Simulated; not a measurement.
Consider WSe2.

```
W Se
1.0
     3.31979    0.00000    0.00000
    -1.65990    2.87502    0.00000
     0.00000    0.00000   19.43727
W Se
3 6
Direct
  0.00000 0.00000 0.00000
  0.66667 0.33333 0.33333
  0.33333 0.66667 0.66667
  0.00000 0.00000 0.24970
  0.66667 0.33333 0.58303
  0.33333 0.66667 0.91637
  0.33333 0.66667 0.08567
  0.00000 0.00000 0.41900
  0.66667 0.33333 0.75233
```

Space group R3m; built by placing these elements on a known structure type; not relaxed (largest force 0.6 eV/Å).

The calculation used DFT, PAW plane waves, r2SCAN.

What will maps of the electron localisation function show?

W–Se (2.51 Å): the ELF is about 0.55 at the midpoint.

Which way does charge flow, and how much by Bader's partition?

Electrons move from W towards Se. Bader charges: W +1.18 and Se −0.59 e.

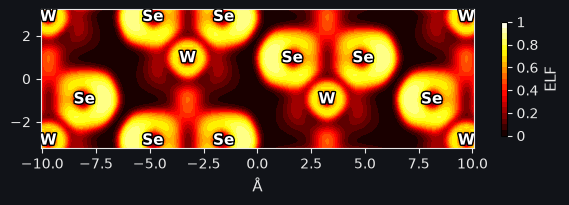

Computed electron localisation function on the (110) plane of the conventional cell. 

Cost: the run behind this (3 atoms in its input) took 46 s (wall time) on one thread (processor not recorded). The program was a development build.
